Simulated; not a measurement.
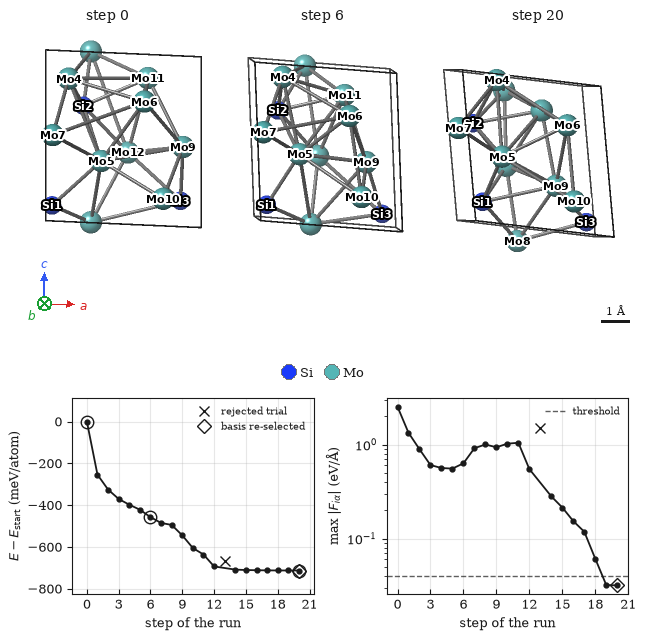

Frames of a relaxation of an amorphous cell of composition SiMo3 (coarse preliminary run), marked on the history of the run. Style: ball-and-stick. Shown: the cell of the calculation, along the b axis.

Case: atoms packed at random at 1.25 times the crystal's volume.

All numbers below come from an electronic-structure code, DFT PBE, scalar-relativistic, plane waves, PAW.

Input file:
```yaml
crystal:
  lattice:
    - [5.663424, -0.113787, -0.141014]
    - [-0.113787, 6.291656, 0.344126]
    - [-0.141014, 0.344126, 6.239564]
  atoms:
    - { symbol: Si, position: [0.0403106223, 0.6333071145, 0.0908810349] }
    - { symbol: Si, position: [0.2427477121, 0.745020581, 0.6827726461] }
    - { symbol: Si, position: [0.8666702366, 0.9175384285, 0.151579355] }
    - { symbol: Mo, position: [0.1472847105, 0.375772245, 0.8379489834] }
    - { symbol: Mo, position: [0.3565351112, 0.4776823329, 0.3639947076] }
    - { symbol: Mo, position: [0.6345685728, 0.243312374, 0.7234005432] }
    - { symbol: Mo, position: [0.0448945272, 0.0752383339, 0.5030793415] }
    - { symbol: Mo, position: [0.2902691373, 0.9654168742, 0.0022354929] }
    - { symbol: Mo, position: [0.8823378079, 0.6104971487, 0.467201404] }
    - { symbol: Mo, position: [0.7554563335, 0.3038848268, 0.1588399434] }
    - { symbol: Mo, position: [0.6576792695, 0.6980791269, 0.8619062322] }
    - { symbol: Mo, position: [0.5288142839, 0.9325238847, 0.4206957387] }
  symmetry: { detect: false }
basis:
  ecutwfc: 420
kpoints:
  mp_grid: { grid: [2, 2, 2], shift: [0.5, 0.5, 0.5] }
hamiltonian:
  xc: pbe
scf:
  occupations: { method: gaussian, width: 0.1 }
  lower_state_search: "off"
output:
  forces: true
  stress: true
  eigenvalues: true
relax:
  adjacent_minimum: "off"
  f_tol: 0.04
  max_steps: 70
  cell: { stress_tol: 0.3 }
```

Command:
```bash
dft run input.yaml --threads 2 --pin off --max-ram 5120MiB --backend cpu --events-out ev --progress --plain --runs-dir out
```

> What happens along the run?

The atom that moves furthest relative to the cell is Mo9 (1.26 Å roughly along [−2 1 −2]). By element the largest moves are Mo 1.26 Å, Si 0.76 Å. Cell: a 5.666 → 5.138 Å (−9.3 %), b 6.302 → 6.763 Å (+7.3 %), c 6.251 → 5.554 Å (−11.1 %), α 83.7° → 81.8°, β 92.8° → 102.8°, γ 92.3° → 105.3°. Volume −18.4 %. Some distances before and after: Mo4–Mo9 5.849 → 3.166 Å, Si1–Mo9 5.216 → 2.742 Å, Mo7–Mo8 5.393 → 3.358 Å, Si2–Mo6 4.581 → 2.553 Å. New near contacts form, among them: Mo4–Mo10 (3.92 → 2.61 Å), Mo5–Mo11 (3.84 → 3.10 Å), Mo6–Mo10 (3.60 → 2.81 Å), Si1–Mo12 (3.92 → 2.64 Å). Near contacts open, among them: Mo4–Mo9 (2.98 → 4.88 Å), Mo5–Mo12 (3.04 → 4.17 Å), Mo5–Mo9 (2.97 → 4.08 Å), Si1–Si3 (2.16 → 2.84 Å). Bond angles that change, for instance: Mo7–Si3–Mo11 168.1° → 122.3°, Mo5–Si1–Mo8 91.5° → 136.0°, Mo9–Si1–Mo11 100.3° → 59.3°. After 18 accepted moves (20 points after the start) the energy has fallen by 713 meV per atom. Largest force component: 2.5 eV/Å at the start, 0.032 eV/Å at the end. The pressure goes from −19.08 to 0.00 GPa. The line search rejected the trial step at point 13 of the run, counted from 0. The SCF was repeated once at an unchanged geometry on a basis and grid sized afresh for the cell, which shifted the energy by 0.1 meV per atom at most. The run took 3.2 min on 2 threads of Intel(R) Xeon(R) Processor @ 2.50GHz (Skylake/Cascade Lake), on a shared host, peak memory 0.54 GiB. Energy changes below include the shifts from bases selected anew. From step 0 to 6: Mo9 moves most (0.64 Å), volume −14.6 %, energy −457 meV per atom. From step 6 to 20: Mo7 moves most (0.73 Å), volume −4.4 %, energy −255 meV per atom.

```
step  E − E(0), meV/atom  largest force component, eV/Å  pressure, GPa  volume, Å³/atom                      note
   0                0.00                         2.5364         -19.08           18.455                          
   1             -254.06                         1.3384          -1.99           16.293                          
   2             -325.36                         0.8939           8.49           15.462                          
   3             -370.20                         0.6066           5.77           15.565                          
   4             -397.70                         0.5641          -1.61           16.022                          
   5             -421.60                         0.5561          -1.63           15.942                          
   6             -457.10                         0.6330          -0.37           15.754                          
   7             -485.02                         0.9168           1.35           15.552                          
   8             -494.47                         1.0040           3.64           15.374                          
   9             -544.45                         0.9379           1.89           15.276                          
  10             -605.13                         1.0248           1.55           15.114                          
  11             -635.99                         1.0472           1.88           15.022                          
  12             -693.08                         0.5496           0.27           15.045                          
  13             -669.08                         1.5102           2.50           14.951                  rejected
  14             -708.23                         0.2814          -0.20           15.051                          
  15             -710.24                         0.2142          -0.20           15.057                          
  16             -711.23                         0.1535           0.67           15.006                          
  17             -711.87                         0.1183          -0.20           15.063                          
  18             -712.32                         0.0610           0.01           15.056                          
  19             -712.45                         0.0320          -0.05           15.066                          
  20             -712.52                         0.0318           0.00           15.066  same geometry, new basis
```

Limits of the set-up: the periodic images lie only 5.7 Å apart, so the values are limited by the cell's size.
